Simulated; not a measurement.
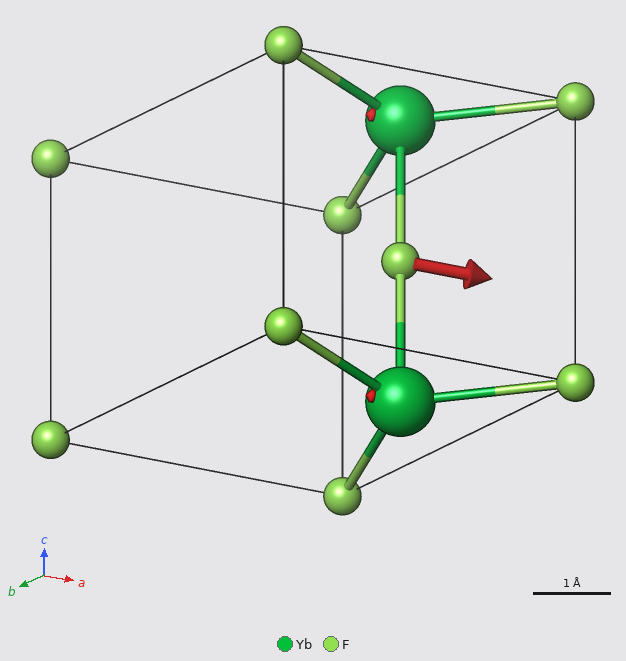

One vibrational mode of a crystal of YbF2 (a generated structure) at the zone centre. The red arrows are the displacements of the atoms (eigenvector over the root of the mass), of arbitrary overall length and sign. The picture is a ball-and-stick view of the cell of the calculation, seen from a free direction.

Theory: DFT PBE, scalar-relativistic, plane waves, PAW. (plane-wave cutoff 420 eV; k-point mesh 15 × 15 × 10; occupations fermi dirac; smearing width 0.15 eV; no spin polarisation)

The frequencies depend somewhat on the k-mesh and the smearing.

Q: Describe the mode and give its frequency.

A: This is the E′ mode (doubly degenerate; one member of the set is drawn) at 3.1 meV, the lowest optical level, infrared- and Raman-active by symmetry. The F (1a) atoms hardly move; the F (1f) sublattice moves against the Yb sublattice, along a; it mainly bends the F–Yb bonds; the kinetic energy is shared as F 90 %, Yb 10 %. In this calculation the crystal has no gap, so free carriers would screen its infrared response.

Limits of the set-up: 4f states are treated without a Hubbard U.

The PBE phonon run behind this took 4.2 min of wall time on one thread of Intel Xeon Platinum 8488C (Sapphire Rapids), with a peak memory of 1.7 GiB. The command was `dft run input.yaml --threads 1 --pin off --max-ram 2560MiB --backend cpu --events-out ev --progress --plain --runs-dir out`. The host was shared, and the program was a development build.
